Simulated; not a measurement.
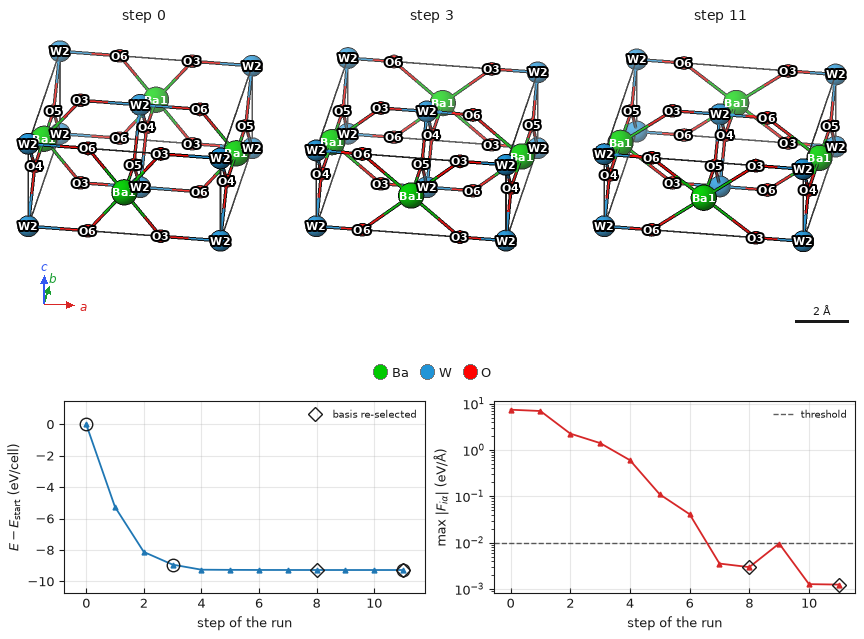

Frames of a relaxation of crystalline BaWO4 (built on the AlSbO4-65 type type), marked on the history of the run. A ball-and-stick model of the conventional cell (2 times the calculation's cell), seen from a free direction. Lengths and directions refer to the drawn axes.

Theory: DFT, PBEsol, plane waves, PAW. (plane-wave cutoff 420 eV; k-point mesh 4 × 4 × 6; occupations fermi dirac; smearing width 0.03 eV; no spin polarisation; cell and atoms relaxed; force threshold 0.01 eV/Å; at most 120 steps)

**Describe the path.**

After 9 accepted moves (11 points after the start) the energy has fallen by 9.272 eV per cell of the calculation. The largest force component goes from 7.4 to 0.0012 eV/Å. Pressure: −13.54 GPa at the start and 0.01 GPa at the end. At 2 points the geometry stayed and the basis and grid were re-selected for the new cell (energy shift of 1.8 meV per cell of the calculation at most each time). The largest moves relative to the cell, 0.56 Å, are those of O3 and O6. O6 goes along −a. Ba and W stay in place. The drawn cell changes as follows: a 7.467 → 7.731 Å (+3.5 %), b 7.649 → 7.827 Å (+2.3 %), c 3.581 → 3.133 Å (−12.5 %); the volume changes by −7.3 %. Some distances before and after: W2–O3 2.321 → 1.842 Å, Ba1–Ba1 3.581 → 3.133 Å, W2–W2 3.581 → 3.133 Å, Ba1–O4 2.280 → 2.661 Å. Bond angles that change, for instance: Ba1–O6–Ba1 103.4° → 75.5°, O3–Ba1–O6 76.6° → 104.5°, O3–Ba1–O3 103.4° → 75.5°. The space group stays Cmmm (No. 65). Energy changes below include the shifts from bases selected anew. From step 0 to 3: O atoms move most (0.50 Å), volume −9.4 %, energy −8.928 eV per cell of the calculation. From step 3 to 11: O atoms move most (0.03 Å), volume +2.3 %, energy −0.344 eV per cell of the calculation.

```tsv
step	E − E(0), meV/atom	largest force component, eV/Å	pressure, GPa	volume, Å³/atom	note
0	0.00	7.4246	-13.54	17.044	
1	-876.71	6.9584	-14.29	16.370	
2	-1353.72	2.2633	-4.68	15.725	
3	-1488.02	1.4143	4.59	15.449	
4	-1541.91	0.6041	0.99	15.742	
5	-1543.74	0.1104	-1.18	15.952	
6	-1544.79	0.0412	0.02	15.823	
7	-1544.93	0.0035	0.01	15.798	
8	-1545.23	0.0030	0.00	15.798	same geometry, new basis
9	-1545.28	0.0096	0.02	15.797	
10	-1545.27	0.0013	0.00	15.800	
11	-1545.29	0.0012	0.01	15.800	same geometry, new basis
```

Timing: the PBEsol relaxation behind this (6 atoms in its input) took 32 s of wall time on 2 threads of Arm Neoverse V1, with a peak memory of 0.43 GiB. Command: `dft run input.yaml --threads 2 --pin off --max-ram 2211MiB --backend cpu --events-out ev --progress --plain --runs-dir out`. The host was shared, so the time is rough. The program was a development build.
